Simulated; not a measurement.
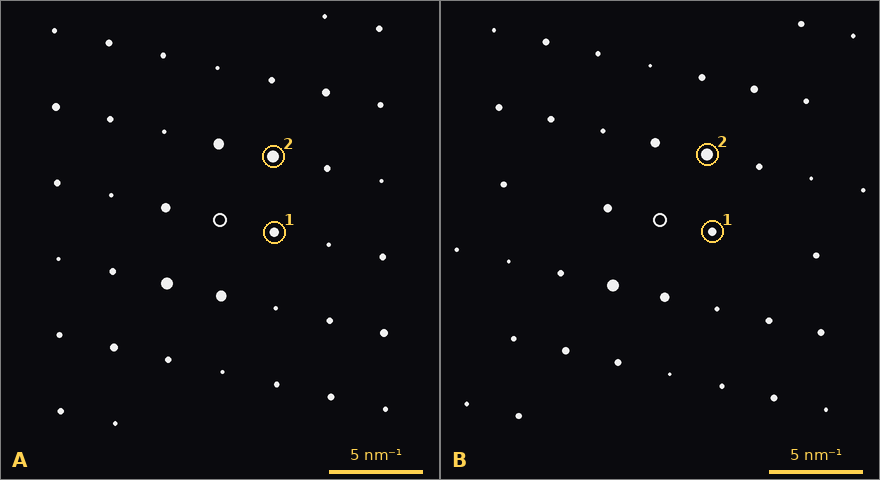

Kinematic electron diffraction patterns (300 kV, B = 0.5 Å², same scale) along [101] of the run's own cell, for the start and the end of one relaxation of LaCo2B2 with the program, DFT, PAW plane waves, lda, spin-orbit. k mesh 5×5×5. The start is a generated model structure, and the relaxation ends in the nearest stationary point of its symmetry, not necessarily the ground state. Spot 1 is 0 -1 0 and spot 2 is 1 -1 -1 in both.

Start structure:

```yaml
crystal:
  lattice:
    - [0.00000, 3.73252, 0.00000]
    - [3.73252, 0.00000, 0.00000]
    - [1.86626, 1.86626, -4.68191]
  atoms:
    - { symbol: La, position: [0.00000, 0.00000, 0.00000] }
    - { symbol: B, position: [0.38000, 0.38000, 0.24000] }
    - { symbol: B, position: [0.62000, 0.62000, 0.76000] }
    - { symbol: Co, position: [0.75000, 0.25000, 0.50000] }
    - { symbol: Co, position: [0.25000, 0.75000, 0.50000] }
```

> Which pattern belongs to the start structure, and which to the relaxed one?

B is the start: its cell gives d(1) = 3.467 Å, d(2) = 2.299 Å and an angle of 67.0°. A is the relaxed structure, with d(1) = 3.324 Å (-4.1 %), d(2) = 2.233 Å (-2.9 %) and 63.1°.

> Name reflections whose intensity changes strongly on relaxation.

1 0 -1 goes from 41 to 68 % of the strongest spot.

> Summarise the relaxation behind the change.

The volume changed by -4.1 % to 12.51 Å³ an atom; with the mean shift removed, the atoms moved by up to 0.47 Å relative to the cell; the space group stayed I4/mmm (No. 139); the free energy fell by 340 meV an atom. Relaxed cell: a = 3.521 Å, b = 3.521 Å, c = 5.628 Å, α = 71.77°, β = 71.77°, γ = 90.00°.

Cost: the run behind this (5 atoms in its input) took 18 min on 2 threads of Arm Neoverse N1, with a peak memory of 0.89 GiB. Command: `dft run input.yaml --threads 2 --pin off --max-ram 2560MiB --backend cpu --events-out ev --progress --plain --runs-dir out`. The host was shared, so the time is rough. The program was a development build.
